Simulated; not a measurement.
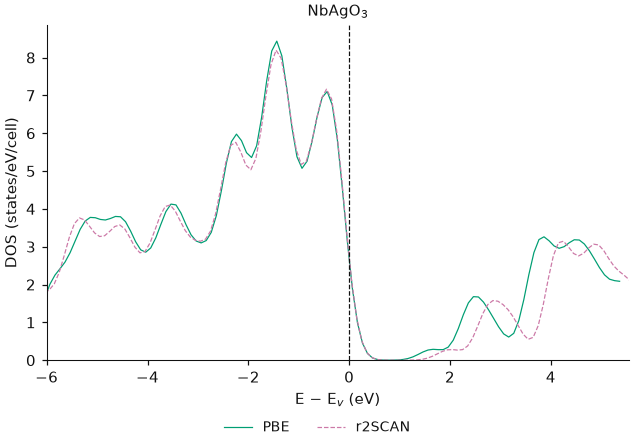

Total densities of states of cubic perovskite-type NbAgO3, space group Pm-3m, 5 atoms in the cell, relaxed with r2SCAN, then under −2 % hydrostatic strain (cubic a = 3.882 Å), by two methods on the same cell. The DOS curves are built from the levels of the k mesh with Gaussians 0.55 eV wide, which also blur the band edges; ripples of that width can come from the mesh. Each is counted from its own valence-band top.

> How do the methods compare?

PBE gives a gap of 1.53 eV and r2SCAN gives a gap of 1.90 eV.

Settings. PBE: built-in PAW set, no spin polarisation, no spin-orbit coupling, 6×6×6 k mesh, 420 eV cutoff, Fermi-Dirac smearing of 0.02 eV. r2SCAN: built-in PAW set, no spin polarisation, no spin-orbit coupling, 6×6×6 k mesh, 500 eV cutoff, fixed occupations.

Gaps are the smallest over all k points computed. The cell is at 19 GPa in PBE and 15 GPa in r2SCAN. LDA, GGA and most meta-GGA functionals understate gaps. The cell was built by a generator and needn't be a form met in nature. r2SCAN: the PAW data sets were made with another functional.

Wall time of the runs with 5 atoms in the input: PBE single point, 0.57 s; r2SCAN single point, 1.2 s. They ran on 2 threads (processor not recorded). Launch command: `dft run input.yaml --threads 2 --pin off --max-ram 2211MiB --backend cpu --events-out ev --progress --plain --runs-dir out`. This isn't a like-for-like benchmark. The program was a development build.
